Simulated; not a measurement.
System: GaN.

Computed with an electronic-structure code: relaxed lattice of one prototype by several density functionals, zero stress, symmetry kept, spin-unpolarised plane waves.

```csv
setting,value
prototype,zincblende
atoms in cell,2
periodic directions,3
```

Predict the volume per atom by functional. The cases: HSE06; PBE; LDA; r2SCAN; PBEsol.

The least value, 11.055 Å³, is that of LDA, and the largest, 11.762 Å³, that of PBE.

| functional | volume per atom (Å³) | lattice constant a (Å) |
| --- | --- | --- |
| HSE06 | 11.375 | 4.498 |
| PBE | 11.762 | 4.548 |
| LDA | 11.055 | 4.455 |
| r2SCAN | 11.375 | 4.498 |
| PBEsol | 11.376 | 4.498 |

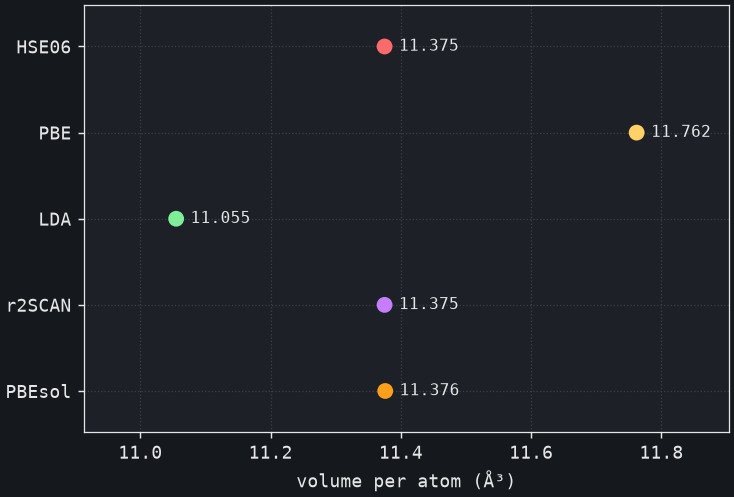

Cost: 5 timed runs behind this (inputs of 2 atoms) took 2.4 to 10 s of wall time each (median 3.9 s), on 4 threads of Arm Neoverse V1. The hosts were shared, so the times are rough. The program was a development build.
